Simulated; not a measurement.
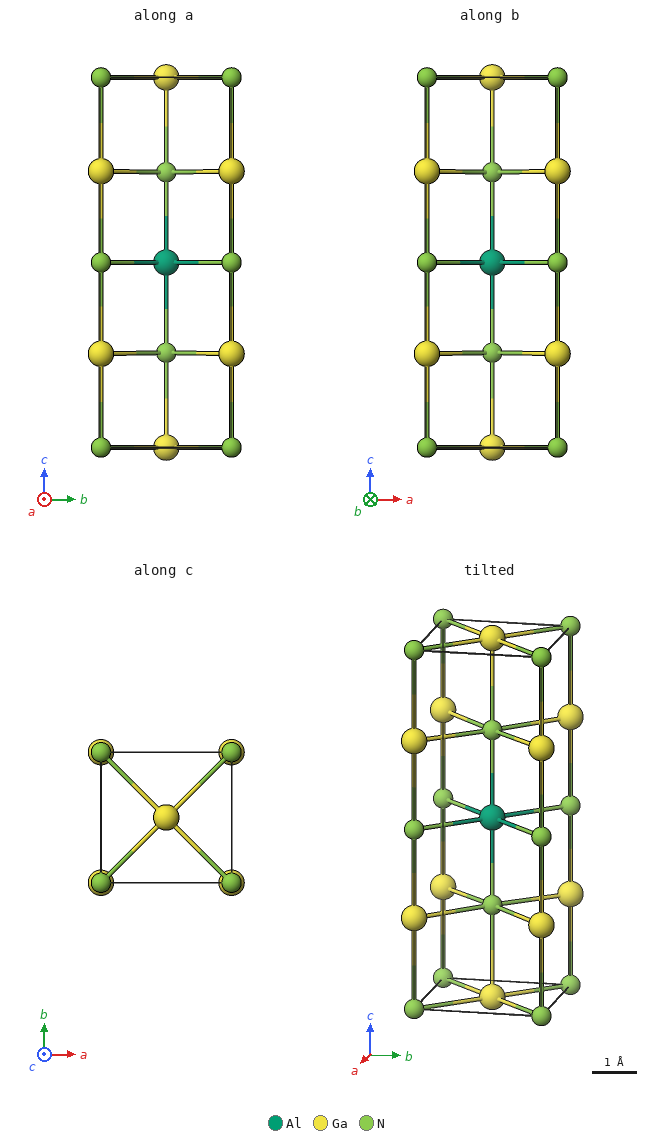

An orthographic ball-and-stick view of the structure, along the a axis, along the b axis, along the c axis and slightly off an axis. One conventional unit cell is framed, with atoms on its boundary repeated.

Lattice parameters: a = 2.984 Å, b = 2.984 Å, c = 8.457 Å, α = 90.00°, β = 90.00°, γ = 90.00°. Put a along x and b in the xy plane.

### Record the structure as a POSCAR file, with free fractional coordinates to two decimals.

```
Al Ga N
1.0
     2.984    0.000    0.000
     0.000    2.984    0.000
     0.000    0.000    8.457
Al Ga N
1 3 4
Direct
  0.50 0.50 0.50
  0.00 0.00 0.25
  0.00 0.00 0.75
  0.50 0.50 0.00
  0.00 0.00 0.00
  0.50 0.50 0.26
  0.00 0.00 0.50
  0.50 0.50 0.74
```

The structure was taken from a structure type filled with these elements by a generator (whether the compound takes this form wasn't checked). Relaxation method: unnamed code, DFT PBE, scalar-relativistic, plane waves, PAW.

A run of the PBE cell relaxation behind this (8 atoms in its input) needed 54 s on one thread of Intel Xeon Platinum 8259CL (Skylake/Cascade Lake), with a peak memory of 0.51 GiB. The host was shared with other jobs. The program was a development build.
